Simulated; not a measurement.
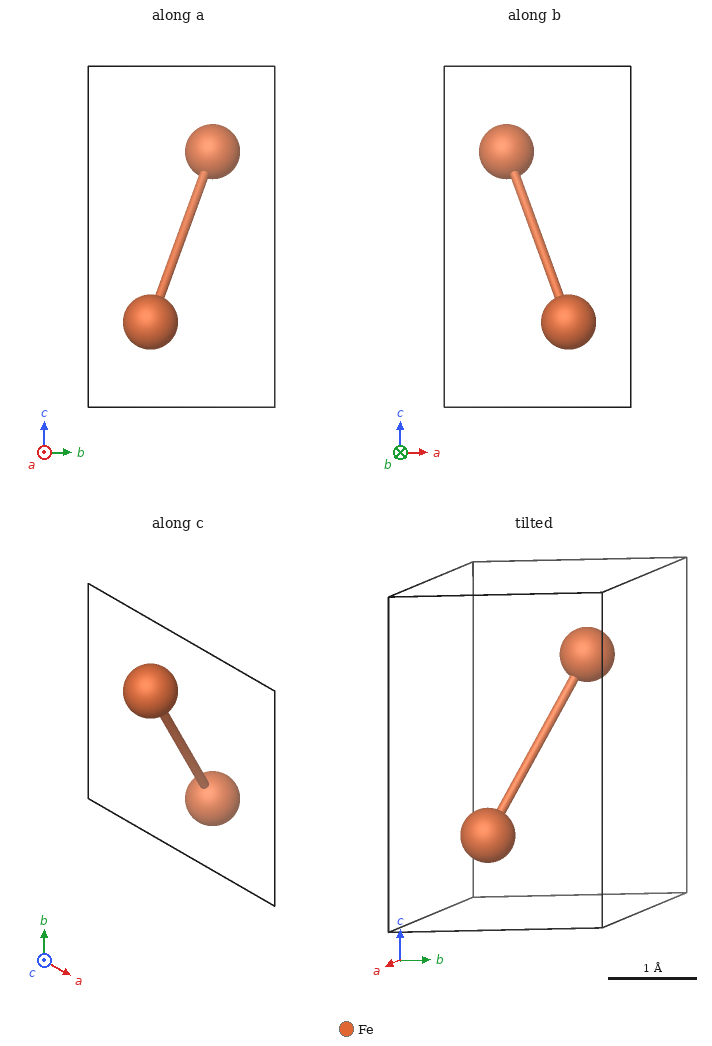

The figure gives a ball-and-stick picture of the atoms, viewed along the a axis, along the b axis, along the c axis and slightly off an axis. Lines trace the edges of the conventional unit cell.

Lattice parameters: a = 2.4586 Å, b = 2.4586 Å, c = 3.8961 Å, α = 90.000°, β = 90.000°, γ = 120.000°.

**Set out the cell and atoms as a CIF in P1 with every atom of the cell.**

```cif
data_structure
_symmetry_space_group_name_H-M 'P 1'
_symmetry_Int_Tables_number 1
_cell_length_a 2.4586
_cell_length_b 2.4586
_cell_length_c 3.8961
_cell_angle_alpha 90.000
_cell_angle_beta 90.000
_cell_angle_gamma 120.000
_cell_volume 20.39
loop_
_atom_site_label
_atom_site_type_symbol
_atom_site_fract_x
_atom_site_fract_y
_atom_site_fract_z
_atom_site_occupancy
Fe1 Fe 0.3333 0.6667 0.7500 1
Fe2 Fe 0.6667 0.3333 0.2500 1
```

Starting structure: a structure type filled with this element by a generator (whether the element takes this form wasn't checked). It was relaxed at fixed volume with DFT PBE, scalar-relativistic, plane waves, PAW.

The PBE fixed-volume relaxation behind this (4 atoms in its input) took 60 s on 2 threads (processor not recorded). The program was a development build.
